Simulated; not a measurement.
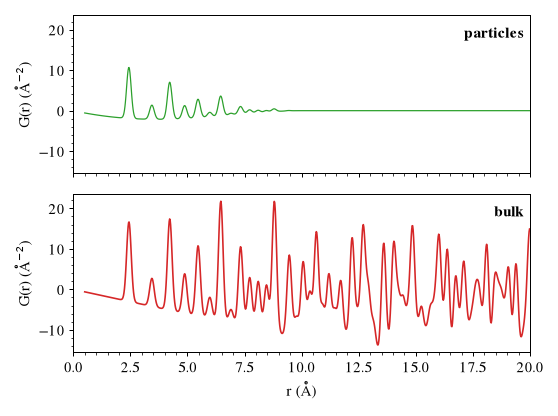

Computed X-ray G(r), with each pair weighted by the product of the atomic numbers (X-ray weights at Q = 0) and a uniform peak width σ = 0.10 Å, for spherical particles of Ni with the bulk structure: the bulk G(r) is multiplied by the envelope of a sphere of diameter D, 1 − 3r/2D + r³/2D³, with no surface relaxation. The number density is 0.0971 atoms per Å³. It is based on the geometry relaxed (final pressure about 5 GPa) with DFT, PAW plane waves, r2scan; the starting structure was generated, so it need not be a known form of this composition.

**Estimate the particle diameter.**

About 10 Å (1.0 nm): the signal is half of the bulk amplitude at r ≈ 3.5 Å and vanishes at r = D, fading from view somewhat earlier.

**Roughly how many atoms does one particle hold?**

About 51 (number density 0.0971 Å⁻³ times πD³/6).

Time and hardware: the run behind this took 2 min of wall time on 2 threads (processor not recorded). Launch command: `dft run input.yaml --threads 2 --pin off --max-ram 4096MiB --backend cpu --events-out ev --progress --plain --runs-dir out`. The program was a development build.
